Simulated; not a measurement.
System: rutile TiO₂, space group P4_2/mnm (No. 136), 6 atoms in the cell; at the first point, a = 4.591 Å, c = 2.939 Å (tetragonal axes), relaxed at zero pressure beforehand. The cell is squeezed to set volumes, with shape and atoms relaxed at each and kept in this structure, whether or not it stays the stable one. Level of theory: PBEsol, all-electron LAPW, no spin polarisation, no spin-orbit coupling, 8×8×11 k mesh, Fermi-Dirac smearing of 0.05 eV.

**How will the gap change from 0 GPa to 299 GPa?**

The gap grows from 1.86 eV at 0 GPa to 2.67 eV at 299 GPa.

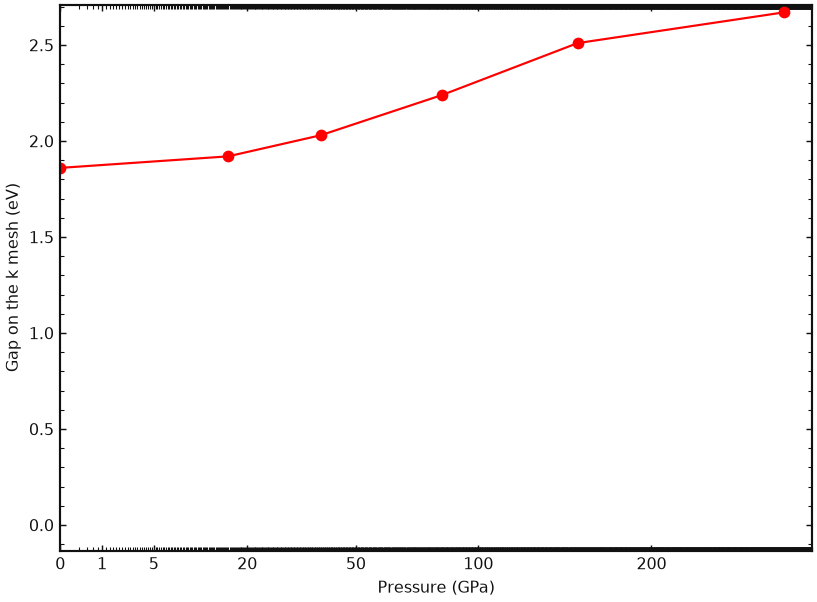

Smallest gap on the k mesh (the pressure axis goes as the square root).

```csv
pressure,gap (eV),V/V0
0 GPa,1.86,1.00
16 GPa,1.92,0.94
39 GPa,2.03,0.88
84 GPa,2.24,0.80
153 GPa,2.51,0.72
299 GPa,2.67,0.62
```

LDA, GGA and most meta-GGA functionals understate gaps. A mesh with an odd division misses points of the zone boundary, where band edges can lie.

Run times: 6 timed runs behind this (inputs of 6 atoms) needed 2.1 to 2.7 min of wall time each (median 2.3 min), on 2 threads of AMD EPYC (Zen 3). The hosts were shared with other jobs. The program was a development build.
